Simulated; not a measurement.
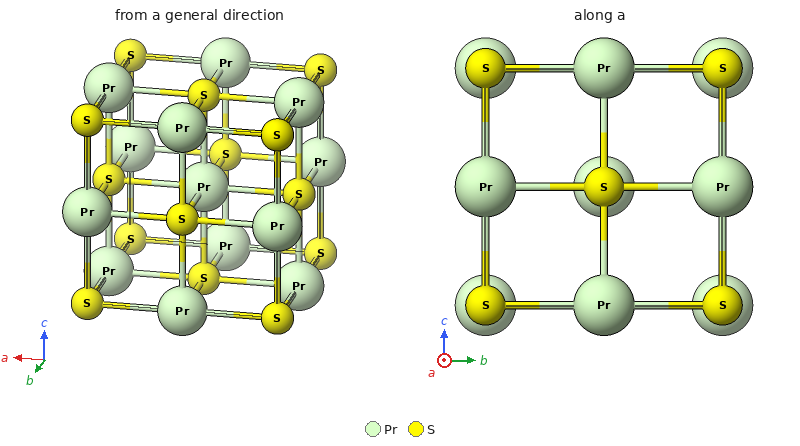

Drawn in the ball-and-stick manner and seen from a general direction and along the a axis. The frame is the conventional unit cell; atoms at its boundary are shown with their periodic copies.

Count the atoms and give the formula.

Answer. PrS. The cell holds 4 Pr, 4 S, counting shared atoms by their share.

Lattice type?

Answer. Face-centred cubic.

Name the space group.

Answer. Fm-3m (No. 225), with Pr on 4b and S on 4a.

What are the neighbours of Pr?

Answer. Each Pr has six S in an octahedral arrangement.

The cell started as a structure type known for this compound. Earlier steps of the study, as a rule a relaxation of our own, may have changed the cell and positions, so they can lie some per cent off the listed ones. It was run through an electronic-structure code as a DFT input.

Cost: the PBE single point behind this (2 atoms in its input) took 21 s of wall time on 2 threads of Arm Neoverse V1, with a peak memory of 0.4 GiB. The host was shared with other jobs. The program was a development build.
